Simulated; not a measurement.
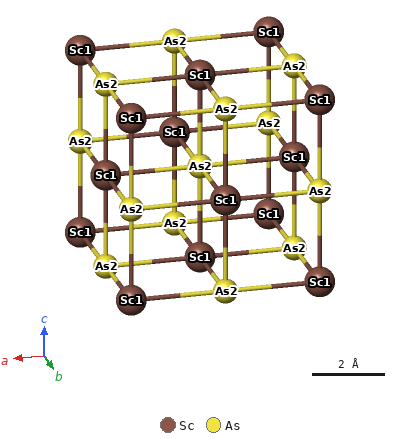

*The structure (ball-and-stick view of the cell 4 times as large as that of the calculation, set on its symmetry axes, seen at an oblique angle; atoms are numbered from 1 in the order of the input). An atom can appear more than once, as a periodic image.*

ScAs: Wannier-function calculation

System: ScAs (Fm-3m, 2 atoms in the cell).
Method: DFT, PBE, plane waves, PAW.

The structure was built on a prototype by a generator. The geometry comes from this level: r2SCAN.

**The input**
```yaml
crystal:
  lattice:
    - [0.0, 2.7371433434, 2.7371433434]
    - [2.7371433434, 0.0, 2.7371433434]
    - [2.7371433434, 2.7371433434, 0.0]
  atoms:
    - { symbol: Sc, position: [0.0, 0.0, 0.0] }
    - { symbol: As, position: [0.5, 0.5, 0.5] }
kpoints:
  mp_grid: { grid: [6, 6, 6] }
  band_path:
    path:
      - [[0.0, 0.0, 0.0], [0.5, -8.376647352538e-35, 0.5], [0.625, 0.25, 0.625]]
      - [[0.375, 0.375, 0.75], [0.0, 0.0, 0.0], [0.5, 0.5, 0.5], [0.5, 0.25, 0.75], [0.5, -8.376647352538e-35, 0.5]]
    npoints: 10
hamiltonian:
  xc: pbe
scf:
  occupations: { method: fermi_dirac, width: 0.02 }
  n_extra_bands: 6
output:
  forces: false
  stress: false
  eigenvalues: true
  wannier:
    kmesh: [6, 6, 6]
    projections: [{ species: Si, l: p }]
    minimise: true
    write_hr: true
    conv_tol: 1.0e-08
    max_iter: 1000
```

Run on 4 threads of Arm Neoverse V1, 24 GiB of memory available, shared host.

Command:
```bash
dft run input.yaml --threads 4 --pin off --max-ram 3686MiB --backend cpu --events-out ev --progress --plain --runs-dir out
```

**What the program printed**
```
Error: inconsistent input (output.wannier.projections[].species, crystal.atoms): output.wannier: Si is not a species of this cell
```

**Outcome**

| quantity | value |
| --- | --- |
| outcome | refused by the program |
| space group (tolerance 0.01 Å) | Fm-3m (225) |

**What went wrong**

Some settings of this run were drawn to be unusual or wrong. The program refused the input: “inconsistent input (output.wannier.projections[].species, crystal.atoms): output.wannier: Si is not a species of this cell”

Timing: the run behind this (2 atoms in its input) lasted 0.06 s of wall time on 4 threads of Arm Neoverse V1. The machine was shared with other jobs. The program was a development build.
